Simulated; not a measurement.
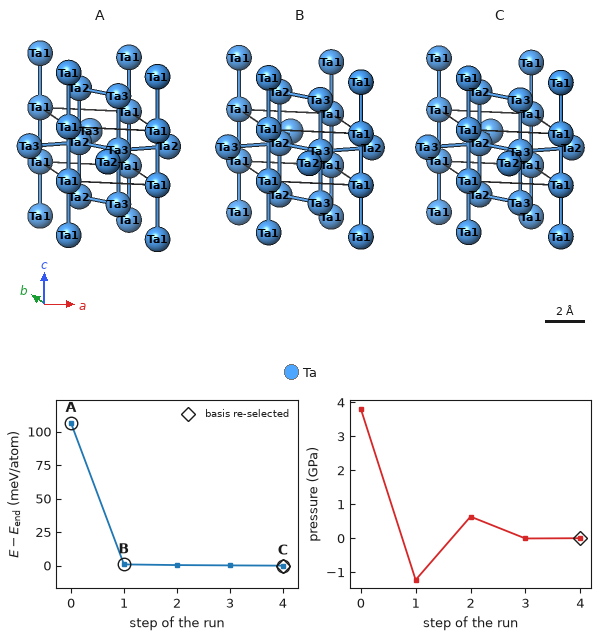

Frames of a relaxation of crystalline Ta (a generated structure, set up in P6/mmm), marked on the history of the run. A ball-and-stick model of the cell of the calculation, seen slightly off an axis.

Phase: omega (AlB2-type).

Theory: DFT, r2SCAN, plane waves (500 eV) with PAW, scalar-relativistic. Settings: plane-wave cutoff 500 eV; k-point mesh 8 × 8 × 11; occupations fermi dirac; smearing width 0.1 eV; no spin polarisation; cell and atoms relaxed; force threshold 0.01 eV/Å; at most 60 steps.

**Describe the path.**

The atoms keep their places relative to the cell (all moves are under 0.005 Å). The drawn cell changes as follows: a = b 4.674 → 4.849 Å (+3.8 %), c 2.865 → 2.712 Å (−5.3 %); the volume changes by +1.9 %. Near-neighbour distances that change, for instance: Ta1–Ta1 2.865 → 2.712 Å, Ta2–Ta3 2.698 → 2.800 Å, Ta1–Ta2 3.055 → 3.111 Å. The space group stays P6/mmm (No. 191). The energy falls by 107 meV per atom in 3 accepted moves (4 points after the start). All forces vanish by symmetry, so only the cell relaxes. The pressure goes from 3.81 to 0.00 GPa. At 1 point the geometry stayed and the basis and grid were re-selected for the new cell (energy shift of 0.2 meV per atom at most each time). The run took 98 s on 1 thread of Intel(R) Xeon(R) Platinum 8259CL CPU @ 2.50GHz (Skylake/Cascade Lake) (shared host), peak memory 0.71 GiB. Energy changes below include the shifts from bases selected anew. From step 0 to 1: volume +2.6 %, energy −106 meV per atom. From step 1 to 4: volume −0.6 %, energy −0.9 meV per atom.

```
step  E − E(0), meV/atom  pressure, GPa  volume, Å³/atom                      note
   0                0.00           3.81           18.063                          
   1             -105.57          -1.22           18.525                          
   2             -106.07           0.64           18.355                          
   3             -106.31           0.00           18.412                          
   4             -106.50           0.00           18.412  same geometry, new basis
```
